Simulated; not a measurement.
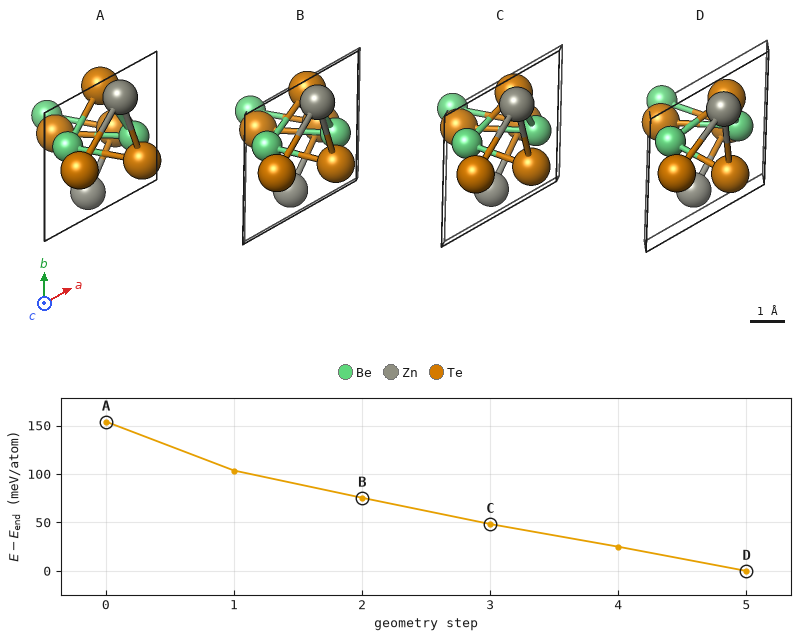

Frames of a relaxation of crystalline Be3Zn2Te5 (a generated structure, set up in P1) (coarse preliminary run), marked on the history of the run. The picture is a ball-and-stick view of the cell of the calculation, reduced to other axes, seen along the c axis. Lengths and directions refer to the drawn axes.

These are results of an electronic-structure code, DFT PBE, scalar-relativistic, plane waves, PAW, not measurements. Settings: plane-wave cutoff 420 eV; k-point mesh 6 × 6 × 6; occupations gaussian; smearing width 0.2 eV; no spin polarisation; cell and atoms relaxed; force threshold 0.025 eV/Å; at most 60 steps.

### What happens along the run?

The run was cut off at its time limit before it had confirmed the relaxation, so the last structure need not be the relaxed one. The atom that moves furthest relative to the cell is a Te atom (0.73 Å in a general direction near −a). Largest moves by element: Te 0.73 Å, Be 0.45 Å, Zn 0.39 Å. The volume changes by +7.1 %, with a 3.858 → 4.108 Å (+6.5 %), b 3.896 → 4.034 Å (+3.5 %), c 16.315 → 16.267 Å (−0.3 %), α 83.6° → 86.1°, β 88.6° → 89.5°, γ 61.3° → 58.3°. Near-neighbour distances that change, for instance: Be–Te 2.858 → 3.812 Å, Be–Te 2.935 → 3.713 Å, Be–Te 2.987 → 3.745 Å, Be–Te 2.858 → 3.541 Å. Bond angles that change, for instance: Te–Be–Te 169.3° → 138.9°, Te–Be–Te 171.8° → 141.8°, Be–Te–Be 91.8° → 121.3°. The space group stays P1 (No. 1). Over 5 geometry steps the energy falls by 154 meV per atom. The largest force component goes from 2 to 0.41 eV/Å. The pressure goes from 1.57 to −0.01 GPa. Cost: 9.7 min on 4 threads of Arm Neoverse N1, with other jobs on the host, peak memory 1.5 GiB. From step 0 to 2: a Te atom moves most (0.31 Å), volume +1.9 %, energy −78.5 meV per atom. From step 2 to 3: a Te atom moves most (0.19 Å), volume +1.6 %, energy −27.1 meV per atom. From step 3 to 5: a Te atom moves most (0.30 Å), volume +3.4 %, energy −48.4 meV per atom.
